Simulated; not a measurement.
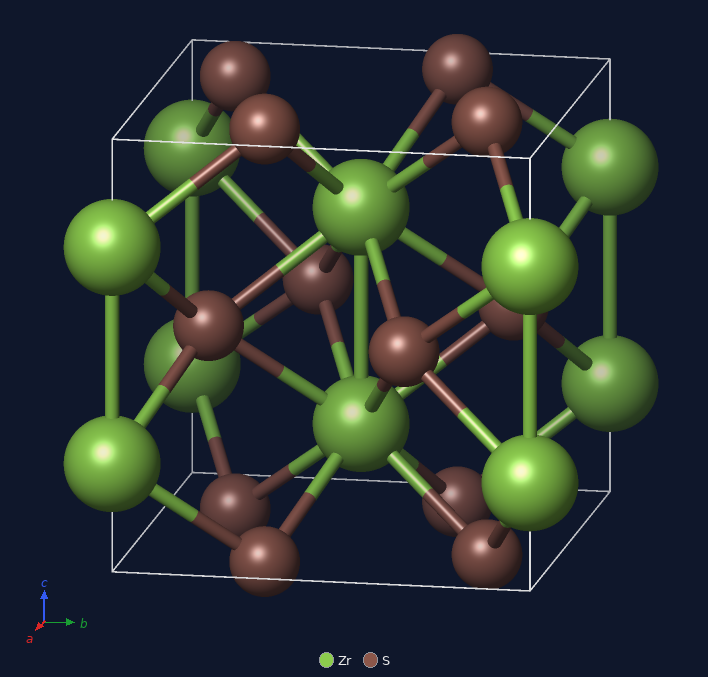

The figure gives a ball-and-stick picture of the atoms, viewed slightly off an axis. The wireframe shows the drawn cell (a repeat of the simulation cell). Cell: a = 5.93 Å, b = 5.93 Å, c = 6.20 Å, α = 90.00°, β = 90.00°, γ = 89.94°.

The initial geometry was a structure type filled with these elements by a generator (whether the compound takes this form wasn't checked). Earlier steps of the study may have refined or changed the cell and positions. The program was used for an electronic-structure calculation on it.

### Explain the picture.

Formula: ZrS₂. Within 0.01 Å the space group is I4/mcm (No. 140), body-centred tetragonal. Content of the cell: 4 Zr, 8 S (Z = 4). The neighbours of Zr are eight S and two Zr (about 2.7 Å to S, 3.1 Å to Zr). S is coordinated by four Zr at about 2.7 Å. The bonds build a three-dimensional framework.

All computed values are from the program, DFT PBE, scalar-relativistic, plane waves, PAW. Settings: plane-wave cutoff 420 eV, k-points about 0.15 Å⁻¹ apart, Gaussian smearing of 0.1 eV, no spin polarisation.

### Classify it as metallic or gapped, with the value.

No gap: in this calculation bands cross the Fermi level.

### State the Bader charges by element.

Zr +1.85 e; S -0.92 e.

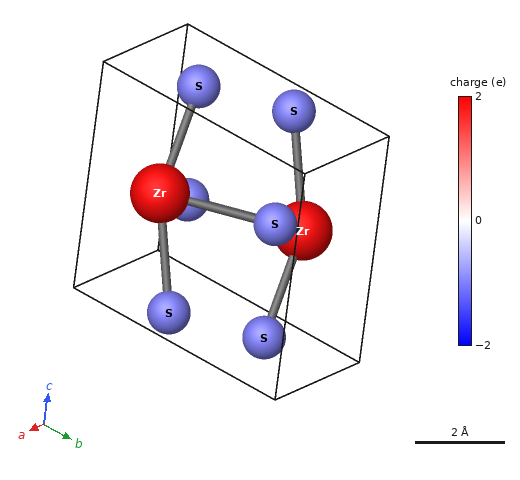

The atoms coloured by those charges. The run's cell of 6 atoms is drawn in a reduced setting, so axes and origin can differ from the first picture.

### Is this an equilibrium geometry for the method given?

Yes. All forces vanish to within 0.01 eV/Å. The pressure is 0.0 GPa, close to zero.

Timing: the PBE single point behind this (6 atoms in its input) took 1.9 min of wall time on one thread of Intel Xeon Platinum 8375C (Ice Lake), with a peak memory of 1 GiB. Launch command: `dft run input.yaml --threads 1 --pin off --max-ram 2560MiB --backend cpu --events-out ev --progress --plain --runs-dir out`. The host was shared, and the program was a development build.
